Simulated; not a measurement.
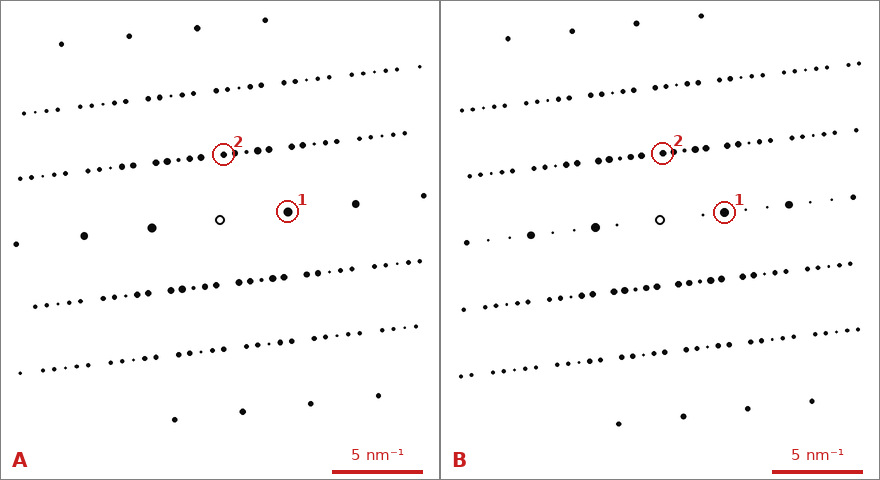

Kinematic electron diffraction patterns (120 kV, B = 0.5 Å², same scale) along [110] of the run's own cell, for the start and the end of one relaxation of BPt with the program, DFT PBE, scalar-relativistic, plane waves, PAW. k mesh 12×12×3. The start is a generated model structure, and the relaxation ends in the nearest stationary point of its symmetry, not necessarily the ground state. Spot 1 is 0 0 -6 and spot 2 is -1 1 -1 in both.

Start structure:

```
B Pt
1.0
     3.20623    0.00000    0.00000
    -1.60312    2.77668    0.00000
     0.00000    0.00000   15.69428
B Pt
6 6
Direct
  0.00000 0.00000 0.00000
  0.33333 0.66667 0.16667
  0.66667 0.33333 0.33333
  0.00000 0.00000 0.50000
  0.66667 0.33333 0.66667
  0.33333 0.66667 0.83333
  0.66667 0.33333 0.08333
  0.00000 0.00000 0.25000
  0.33333 0.66667 0.41667
  0.33333 0.66667 0.58333
  0.00000 0.00000 0.75000
  0.66667 0.33333 0.91667
```

Question: Which pattern belongs to the start structure, and which to the relaxed one?

Answer: A is the start: its cell gives d(1) = 2.616 Å, d(2) = 2.734 Å and an angle of 80.0°. B is the relaxed structure, with d(1) = 2.756 Å (+5.4 %), d(2) = 2.675 Å (-2.2 %) and 80.7°.

Question: What did the relaxation do to the structure and the energy?

Answer: The volume changed by +0.4 % to 11.69 Å³ an atom; with the mean shift removed, the atoms moved by up to 0.02 Å relative to the cell; the space group stayed P6_3/mmc (No. 194); the free energy fell by 9.1 meV an atom. Relaxed cell: a = 3.129 Å, b = 3.129 Å, c = 16.534 Å, α = 90.00°, β = 90.00°, γ = 120.00°.

Timing: a run of the PBE cell relaxation behind this (12 atoms in its input) took 2.9 min of wall time on one thread of Intel Xeon 6975P-C (Granite Rapids). Launch command: `dft run input.yaml --threads 1 --pin off --max-ram 2560MiB --backend cpu --events-out ev --progress --plain --runs-dir out`. The host was shared, and the program was a development build.
